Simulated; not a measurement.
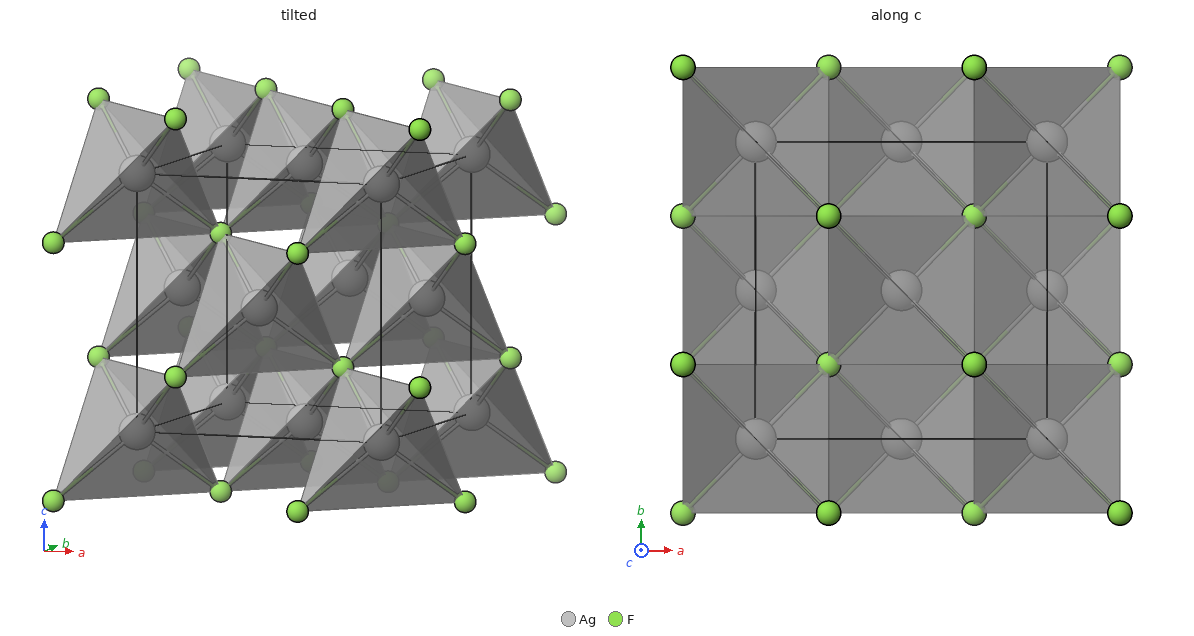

The image is a polyhedral drawing of a crystal, viewed slightly off an axis and along the c axis. The drawn cell (a repeat of the simulation cell) is drawn as a box. A few atoms beyond the faces are included.

AgF, a = 5.348 Å, b = 5.455 Å, c = 5.348 Å, α = 90.00°, β = 90.00°, γ = 90.00°. Strictly the space group is I-4m2 (No. 119, within 0.01 Å). It is a distorted form of a face-centred cubic structure, space group F-43m (No. 216) within 0.25 Å: zinc blende (sphalerite type). Origin of the cell: a structure type filled with these elements by a generator (whether the compound takes this form wasn't checked). The cell was then strained or its atoms displaced on purpose. The program was used for an electronic-structure calculation on it.

This one geometry was computed with an electronic-structure code (DFT, plane waves, PAW) at three levels of theory: PBE, r2SCAN and HSE06. It was relaxed with r2SCAN and then strained.

> Which level gives the highest pressure at this volume, and what does that say about its equilibrium volume?

Highest: PBE (2.0 GPa), which points to the largest equilibrium volume. Lowest, with the smallest volume: r2SCAN (-0.9 GPa). Levels within 0.5 GPa of each other can't be told apart.

> How does the band gap change with the level of theory?

PBE: a gap of 0.11 eV, direct; r2SCAN: a gap of 0.46 eV, direct; HSE06: a gap of 1.94 eV, direct.

> Collect the results in a table.

| level | cutoff (eV) | k-mesh of the run's cell | gap (eV) | pressure (GPa) |
| --- | --- | --- | --- | --- |
| PBE | 420 | 8×8×8 | 0.11 | 2.0 |
| r2SCAN | 500 | 8×8×8 | 0.46 | -0.9 |
| HSE06 | 420 | 6×6×6 | 1.94 | 1.3 |

Gaps are taken on the k-mesh, the band path or extra points of each run.

Wall time of the runs with 2 atoms in the input: PBE single point, 1.8 s; r2SCAN single point, 5 s; HSE06 single point, 37 s. They ran on 4 threads of Intel Xeon Platinum 8259CL (Skylake/Cascade Lake). Launch command: `dft run input.yaml --threads 4 --pin off --max-ram 4608MiB --backend cpu --events-out ev --progress --plain --runs-dir out`. This isn't a like-for-like benchmark. The hosts were shared, so the times are rough. The program was a development build.
